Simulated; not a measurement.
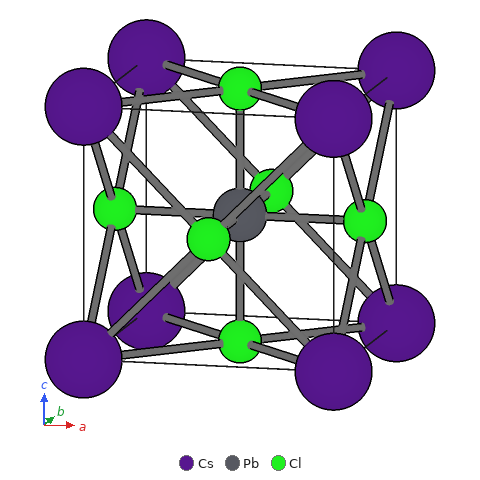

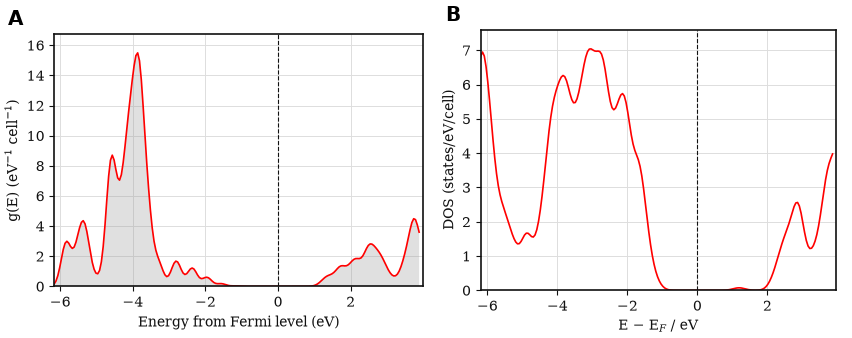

The first picture shows a structure, the second two computed total densities of states of different materials (energies from the Fermi level, put mid-gap where there is a gap; curves built from the levels of the k mesh are broadened by Gaussians of 0.3 to 0.4 eV). The structure was calculated with DFT, r2SCAN+rVV10, plane waves, PAW, no spin polarisation.

### Which plot belongs to the structure shown?

A. The structure is CsPbCl3, space group Pm-3m (No. 221), 5 atoms in the cell, cubic perovskite type, and the calculation gives a gap of 2.3 eV. The other plot: B is Zn3HgS4, space group I-42m (No. 121), 8 atoms in the cell (HSE06, gap 2.4 eV).

Of two timed runs behind this, the shorter took 8.9 s of wall time and the longer 65 s, on 2 threads of AMD EPYC 7R13 (Zen 3), plus one NVIDIA H100 GPU for one of the runs. Shared hosts; development build.
